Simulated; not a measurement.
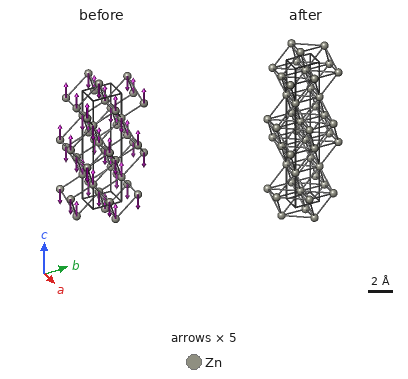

The structure of crystalline Zn (built on the grey arsenic (A7)_166 type) (coarse preliminary run) before (left) and after (right) a relaxation, at one scale. The purple arrows give the displacements (the part carried along by the change of the cell is left out), 5 times their true length.

The picture is a ball-and-stick view of the conventional cell (3 times the calculation's cell), seen slightly off an axis. Lengths and directions refer to the drawn axes.

Case: grey arsenic (A7) type (R-3m, No. 166).

Method: DFT PBEsol, scalar-relativistic, plane waves, PAW.

Input
```yaml
crystal:
  lattice:
    - [1.7027078821, 0.9830588541, 3.1574676246]
    - [-1.7027078821, 0.9830588541, 3.1574676246]
    - [0.0, -1.9661177082, 3.1574676246]
  atoms:
    - { symbol: Zn, position: [0.22754, 0.22754, 0.22754] }
    - { symbol: Zn, position: [0.77246, 0.77246, 0.77246] }
basis:
  ecutwfc: 420
kpoints:
  mp_grid: { grid: [6, 6, 6] }
hamiltonian:
  xc: pbesol
scf:
  occupations: { method: gaussian, width: 0.1 }
  lower_state_search: "off"
output:
  forces: true
  stress: true
  eigenvalues: true
relax:
  adjacent_minimum: "off"
  f_tol: 0.04
  max_steps: 70
  cell: { stress_tol: 0.4 }
```

Describe what moved and what it gained.

The largest moves relative to the cell, 0.27 Å, are those of Zn1 and Zn2. Zn2 goes along −c. Cell: a = b 3.405 → 2.877 Å (−15.5 %), c 9.472 → 12.175 Å (+28.5 %). Volume −8.3 %. Near-neighbour distances that change, for instance: Zn1–Zn1 3.405 → 2.877 Å, Zn1–Zn2 2.279 → 2.622 Å, Zn1–Zn2 (another image) 2.808 → 2.622 Å. Among the angles between lasting bonds that change: Zn2–Zn1–Zn2 96.7° → 66.5°, Zn2–Zn1–Zn2 93.4° → 113.5°, Zn2–Zn1–Zn2 164.8° → 180.0°. The space group stays R-3m (No. 166). Over 12 accepted moves (15 points after the start) the energy falls by 477 meV per atom. The largest force component goes from 2.2 to 0.00025 eV/Å. Pressure: 11.70 GPa at the start and −0.08 GPa at the end. The line search rejected the trial step at point 8 of the run, counted from 0. At 2 points the geometry stayed and the basis and grid were re-selected for the new cell (energy shift of 24.0 meV per atom at most each time).

Cost: the PBEsol cell relaxation behind this (2 atoms in its input) took 15 s of wall time on one thread (processor not recorded). The program was a development build.
